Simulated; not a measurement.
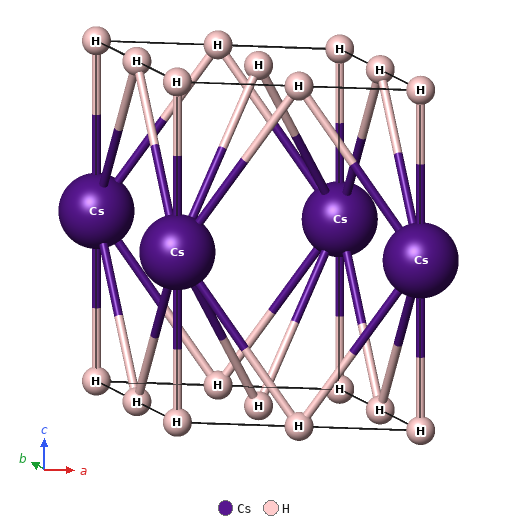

View slightly off an axis, drawn as a ball-and-stick model. Thin lines show the conventional unit cell, with boundary atoms drawn in all their periodic places. Cell: a = 3.59 Å, b = 3.59 Å, c = 5.00 Å, α = 90.00°, β = 90.00°, γ = 120.00°.

It goes back to a random cell made by a generator, so it need not be a real form of the compound. Earlier steps of the study may have refined or changed the cell and positions. It was run through an electronic-structure code as a DFT input.

> State composition, symmetry and coordination.

The formula is CsH4. The symmetry is that of P6/mmm (No. 191), on a primitive hexagonal lattice. In the cell are 1 Cs, 4 H, which makes 1 formula unit. Each Cs has 14 H at about 2.5 to 3.1 Å. H takes two kinds of site: 3f with four Cs at about 3.1 Å; 1a with two Cs in a linear arrangement at about 2.5 Å. The bonds build a three-dimensional framework.

Level of theory and settings: DFT PBE, scalar-relativistic, plane waves, PAW, a cutoff energy of 420 eV, 12×12×8 k-mesh, Gaussian smearing of 0.1 eV, no spin polarisation.

> Is the electronic structure metallic or gapped?

No gap: in this calculation bands cross the Fermi level.

> State the Bader charges by element.

Cs +0.64 e; H -0.20 to -0.15 e.

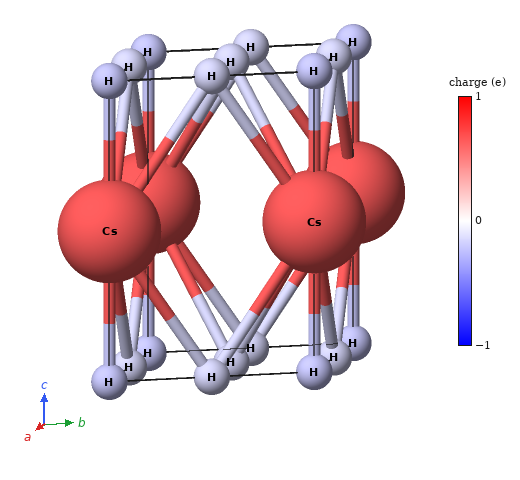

The atoms coloured by those charges. The run's cell of 5 atoms is drawn.

> Is the structure relaxed at this level of theory?

Yes. All forces vanish to within 0.01 eV/Å. The pressure is 0.0 GPa, close to zero.

The PBE single point behind this (5 atoms in its input) took 26 s on one thread of Intel Xeon Platinum 8488C (Sapphire Rapids), with a peak memory of 0.42 GiB. Launch command: `dft run input.yaml --threads 1 --pin off --max-ram 2048MiB --backend cpu --events-out ev --progress --plain --runs-dir out`. The host was shared with other jobs. The program was a development build.
